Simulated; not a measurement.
**Mg2O: a changed input and its effect**

System: Mg2O (P4₂/mnm, 6 atoms in the cell).
Method of the first run: DFT PBE, scalar-relativistic, plane waves, PAW, no spin polarisation.

The structure was made by swapping elements on the sites of another compound; it need not be a known phase. Text and figures count atoms from 1; the logs count them from 0 in places.

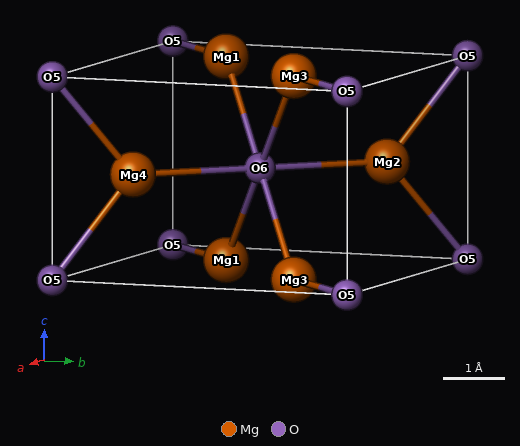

**Figure 1.** The structure (ball-and-stick view of the cell of the calculation, seen slightly off an axis; atoms are numbered from 1 in the order of the input). Near neighbours in the crystal (not all of them lie inside the picture): Mg has 3 O at 2.24 to 2.29 Å; O has 6 Mg at 2.24 to 2.29 Å.

### The input, the first run
```yaml
crystal:
  lattice:
    - [5.2901358324, 0.0, 0.0]
    - [0.0, 5.2901358324, 0.0]
    - [0.0, 0.0, 3.4073817867]
  atoms:
    - { symbol: Mg, position: [0.306, 0.306, 0.0] }
    - { symbol: Mg, position: [0.194, 0.806, 0.5] }
    - { symbol: Mg, position: [0.694, 0.694, 0.0] }
    - { symbol: Mg, position: [0.806, 0.194, 0.5] }
    - { symbol: O, position: [0.0, 0.0, 0.0] }
    - { symbol: O, position: [0.5, 0.5, 0.5] }
basis:
  ecutwfc: 420
kpoints:
  mp_grid: { grid: [4, 4, 6] }
hamiltonian:
  xc: pbe
scf:
  occupations: { method: gaussian, width: 0.1 }
  lower_state_search: "off"
output:
  forces: true
  stress: true
  eigenvalues: true
```

Launched with:
```bash
dft run input.yaml --threads 1 --pin off --max-ram 2560MiB --backend cpu --events-out ev --progress --plain --runs-dir out
```

Hardware: 1 thread of Intel Xeon @ 2.90GHz (Ice Lake), 192 GiB of memory available, shared host.

### Output, shortened to warnings, some set-up lines, iterations and results (the first run)
```
Basis set: ecut = 420 eV, 1875 PW (Γ), exchange–correlation on 72×72×48 points (8 copies of the dense FFT grid, shifted against one another)
Symmetry: 16 space group operations
k-points: 24 of 96
Initial density: superposition of atomic densities (neutral atoms: chi_scale 0, normalization atom), corrected by the library's trained network
[...]
SCF iter   1: F=—  HF=-8832.900646 eV  |F-HF|=—  |Δ(HF+E_count)|=         —  Δρ=4.45e-3  dr2=2.18e-2  ethr=1.77e-3  ⟨swp⟩=6.1  Hψ=3433  notcnv=0
SCF iter   2: F=—  HF=-8832.897068 eV  |F-HF|=—  |Δ(HF+E_count)|=   3.58e-3  Δρ=1.74e-3  dr2=4.16e-3  ethr=4.18e-5  ⟨swp⟩=1.1  Hψ=963  notcnv=0
SCF iter   3: F=—  HF=-8832.896464 eV  |F-HF|=—  |Δ(HF+E_count)|=   6.04e-4  Δρ=4.88e-4  dr2=3.91e-4  ethr=8.01e-6  ⟨swp⟩=2.0  Hψ=868  notcnv=0
SCF iter   4: F=—  HF=-8832.896395 eV  |F-HF|=—  |Δ(HF+E_count)|=   6.85e-5  Δρ=7.74e-5  dr2=4.36e-6  ethr=7.52e-7  ⟨swp⟩=2.0  Hψ=882  notcnv=0
SCF iter   5: F=—  HF=-8832.896376 eV  |F-HF|=—  |Δ(HF+E_count)|=   1.97e-5  Δρ=1.80e-5  dr2=1.74e-7  ethr=8.39e-9  ⟨swp⟩=2.0  Hψ=1358  notcnv=0
SCF iter   6: F=-8832.896375 eV  HF=-8832.896375 eV  |F-HF|=1.27e-10  |Δ(HF+E_count)|=   1.27e-7  Δρ=4.89e-6  dr2=2.32e-8  ethr=1.92e-10  ⟨swp⟩=7.6  Hψ=2903  notcnv=0
SCF 1 converged in 6 iterations: F = -8832.896375 eV  dr2 = 2.32e-8
SCF converged after 6 iterations
Free energy (F): -8832.896375 eV
Harris-Foulkes:  -8832.896375 eV  (|F-HF|=1.27e-10)
Internal energy: -8832.889457 eV  (E = F + TS)
E sigma→0 (E₀):  -8832.892916 eV
Entropy (-TS):   -0.006919 eV (-1.153 meV/atom)
Fermi energy:    7.118032 eV
--- Per-component energies (eV) ---
  E_band       = -1421.355841
  E_kinetic    = 650.912437
  E_local      = -7058.021236  (includes V_loc(G=0)·N_el)
  E_nonlocal   = 476.518700
  E_hartree    = 2515.816875
  E_xc         = -263.590246
  E_vxc        = -337.999130  (∫ρ·V_xc dr)
  E_paw        = -1485.565753  (= ΣΔE_a)
  E_vpaw       = -184.407575  (= ΣTr[D̂ρ^β])
  E_aug_tail   = 0.004700  (compensation charges beyond the density's cutoff)
  E_ewald      = -3668.964934
  E_smearing   = -0.006919  (= −TS)
  E_closure    = -0.000000  (closes the sum)
  Σ components = -8832.896375   (vs F -8832.896375, Δ=0.00e0)
--- Forces (eV/Å), atoms counted from 1 ---
  atom   1  Mg    -0.35240221    -0.35240221     0.00000000
  atom   2  Mg     0.35240221    -0.35240221     0.00000000
  atom   3  Mg     0.35240221     0.35240221     0.00000000
  atom   4  Mg    -0.35240221     0.35240221     0.00000000
  atom   5  O      0.00000000    -0.00000000     0.00000000
  atom   6  O     -0.00000000     0.00000000     0.00000000
  max |Σ_I F_I| component: 1.67e-16 eV/Å
--- Stress (GPa, compression-positive) ---
       -2.221731       0.000000       0.000000
        0.000000      -2.221731       0.000000
        0.000000       0.000000     -12.017948
  P = ⅓ Tr σ = -5.4871 GPa (-54.871 kbar)
```

The input of the second run differs as follows (lines with − go, lines with + come):
```diff
-    - { symbol: O, position: [0.0, 0.0, 0.0] }
-    - { symbol: O, position: [0.5, 0.5, 0.5] }
+    - { symbol: O, position: [0.0, 0.0, 0.0], spin: 1.0 }
+    - { symbol: O, position: [0.5, 0.5, 0.5], spin: 1.0 }
+  populations: true
+magnetization:
+  spin_polarized: true
```

How does the second run compare with the first run?

The energy is the same within 0.01 meV per atom. With spin allowed, the absolute moment of the cell comes to 0.00 μB. The SCF takes 14 iterations against 6. On the same kind of shared host the second run took about 3.9 times as long. The two runs start from different initial densities, which also moves the count.

### Output, shortened to warnings, some set-up lines, iterations and results (the second run)
```
WARN: the starting moments were not kept: the SCF closed with an absolute magnetisation of 1.2e-5 μB, where they sum to 2 μB in size (2 sites). That is at most 0.1 of that sum. Measured as dr2_m measures the in/out step, that magnetisation stands 7.8e-12 eV from none, at or under the dr2_threshold of 1.0e-7 eV: it is no larger than a step whose dr2_m would equal this threshold. The system may …
Basis set: ecut = 420 eV, 1875 PW (Γ), exchange–correlation on 72×72×48 points (8 copies of the dense FFT grid, shifted against one another)
Symmetry: 16 space group operations
k-points: 24 of 96
Initial density: superposition of atomic densities (chi_scale 0.1, normalization cell, long waves kept (reshape's long-wave potential 0.02 eV rms))
[...]
SCF iter   1: F=—  HF=-8833.542939 eV  |F-HF|=—  |Δ(HF+E_count)|=         —  Δρ=7.42e-2 (↑7.42e-2 ↓2.61e-2)  dr2=6.40e0  dr2_m=9.69e-1  M=0.132 μB ∫|m|=0.694 μB  β_m=0.30  …
SCF iter   2: F=—  HF=-8832.577268 eV  |F-HF|=—  |Δ(HF+E_count)|=   9.66e-1  Δρ=3.56e-2 (↑3.56e-2 ↓2.54e-2)  dr2=6.92e-1  dr2_m=6.16e-1  M=0.085 μB ∫|m|=0.496 μB  β_m=0.30  …
SCF iter   3: F=—  HF=-8832.681970 eV  |F-HF|=—  |Δ(HF+E_count)|=   1.05e-1  Δρ=2.33e-2 (↑2.20e-2 ↓2.33e-2)  dr2=2.55e-1  dr2_m=3.71e-1  M=0.081 μB ∫|m|=0.376 μB  β_m=0.30  …
SCF iter   4: F=—  HF=-8832.793438 eV  |F-HF|=—  |Δ(HF+E_count)|=   1.11e-1  Δρ=1.61e-2 (↑1.60e-2 ↓1.61e-2)  dr2=1.54e-2  dr2_m=2.20e-1  M=0.074 μB ∫|m|=0.299 μB  β_m=0.30  …
SCF iter   5: F=—  HF=-8832.834101 eV  |F-HF|=—  |Δ(HF+E_count)|=   4.07e-2  Δρ=1.23e-2 (↑1.23e-2 ↓1.23e-2)  dr2=6.88e-3  dr2_m=1.31e-1  M=0.065 μB ∫|m|=0.244 μB  β_m=0.30  …
[... 5 lines ...]
SCF iter  11: F=—  HF=-8832.896374 eV  |F-HF|=—  |Δ(HF+E_count)|=   9.14e-5  Δρ=1.11e-4 (↑6.27e-5 ↓1.11e-4)  dr2=2.11e-5  dr2_m=1.21e-6  M=0.002 μB ∫|m|=0.004 μB  β_m=0.69  …
SCF iter  12: F=—  HF=-8832.896374 eV  |F-HF|=—  |Δ(HF+E_count)|=   1.38e-7  Δρ=1.51e-5 (↑1.48e-5 ↓1.51e-5)  dr2=4.23e-9  dr2_m=1.94e-7  M=0.001 μB ∫|m|=0.002 μB  β_m=0.84  …
SCF iter  13: F=-8832.896375 eV  HF=-8832.896375 eV  |F-HF|=2.07e-8  |Δ(HF+E_count)|=   1.66e-6  Δρ=2.55e-6 (↑2.55e-6 ↓2.51e-6)  dr2=4.47e-10  dr2_m=5.27e-9  M=0.000 μB …
SCF iter  14: F=-8832.896375 eV  HF=-8832.896375 eV  |F-HF|=1.80e-10  |Δ(HF+E_count)|=   3.79e-8  Δρ=2.88e-7 (↑2.88e-7 ↓2.41e-7)  dr2=5.55e-11  dr2_m=3.98e-11  M=0.000 μB …
SCF 1 converged in 14 iterations: F = -8832.896375 eV  dr2 = 5.55e-11
SCF converged after 14 iterations
Magnetization: 0.0000 μB (26.0000 up, 26.0000 down)
Absolute magnetization: 0.0000 μB (∫|ρ↑−ρ↓|, with the PAW one-centre terms)
Spin contamination: 0.0000 ħ² per cell (⟨S²⟩ above its minimum at these occupations)
Per-site moments (μB) at R_I (Å): [(1.1704082703342093e-7, 0.9232161026064793), (1.1704082688481431e-7, 0.9232161026064791), (1.1704082681425768e-7, 0.9232161026064789), (1.1704082699294024e-7, 0.9232161026064791), (-3.673611074441622e-7, 0.9232161026064791), (-3.6736110733228893e-7, …
Free energy (F): -8832.896375 eV
Harris-Foulkes:  -8832.896375 eV  (|F-HF|=1.80e-10)
Internal energy: -8832.889457 eV  (E = F + TS)
E sigma→0 (E₀):  -8832.892916 eV
Entropy (-TS):   -0.006919 eV (-1.153 meV/atom)
Fermi energy:    7.118066 eV
--- Per-component energies (eV) ---
  E_band       = -1421.357619
  E_kinetic    = 650.911882
  E_local      = -7058.020338  (includes V_loc(G=0)·N_el)
  E_nonlocal   = 476.518724
  E_hartree    = 2515.816360
  E_xc         = -263.590140
  E_vxc        = -337.998997  (∫ρ·V_xc dr)
  E_paw        = -1485.565711  (= ΣΔE_a)
  E_vpaw       = -184.406846  (= ΣTr[D̂ρ^β])
  E_aug_tail   = 0.004700  (compensation charges beyond the density's cutoff)
  E_ewald      = -3668.964934
  E_smearing   = -0.006919  (= −TS)
  E_closure    = -0.000000  (closes the sum)
  Σ components = -8832.896375   (vs F -8832.896375, Δ=0.00e0)
--- Forces (eV/Å), atoms counted from 1 ---
  atom   1  Mg    -0.35239610    -0.35239610     0.00000000
  atom   2  Mg     0.35239610    -0.35239610     0.00000000
  atom   3  Mg     0.35239610     0.35239610     0.00000000
  atom   4  Mg    -0.35239610     0.35239610     0.00000000
  atom   5  O      0.00000000    -0.00000000     0.00000000
  atom   6  O      0.00000000     0.00000000     0.00000000
  max |Σ_I F_I| component: 1.11e-16 eV/Å
--- Stress (GPa, compression-positive) ---
       -2.221625       0.000000       0.000000
        0.000000      -2.221625       0.000000
        0.000000       0.000000     -12.017831
  P = ⅓ Tr σ = -5.4870 GPa (-54.870 kbar)
--- Löwdin populations: 6 sites ---
  site symbol       q [e]    m [muB]
     0     Mg      8.9672     0.0000
     1     Mg      8.9672     0.0000
     2     Mg      8.9672     0.0000
     3     Mg      8.9672     0.0000
     4      O      7.3597    -0.0000
     5      O      7.3597    -0.0000
  spilling = 0.027152 (of n_electrons = 52.000000)
```

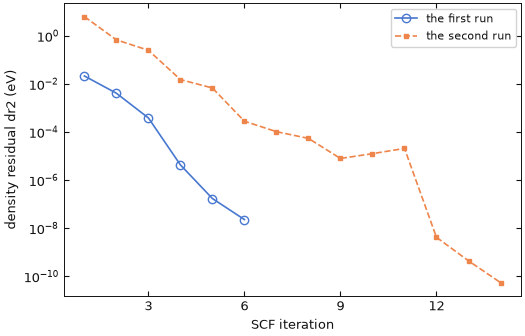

**Figure 2.** Convergence of the two runs: density residual dr2 against the SCF iteration. The first run takes 6 iterations in all, and the second run takes 14.

### The two runs side by side

```csv
quantity,the first run,the second run
outcome,converged,converged
free energy per atom (eV),−1472.1494,−1472.1494
"energy per atom, smearing taken to zero (eV)",−1472.1488,−1472.1488
gap on the mesh (eV),0.00,0.00
pressure (GPa),−5.49,−5.49
largest force (eV/Å),0.498,0.498
SCF iterations,6,14
irreducible k-points,24,24
plane waves at Γ,1875,1875
net moment of the cell (μB),–,0.00
absolute moment of the cell (μB),–,0.00
wall time (shared host),2.6 s,10 s
```

For the second run: Warnings: starting moments were lost or changed.
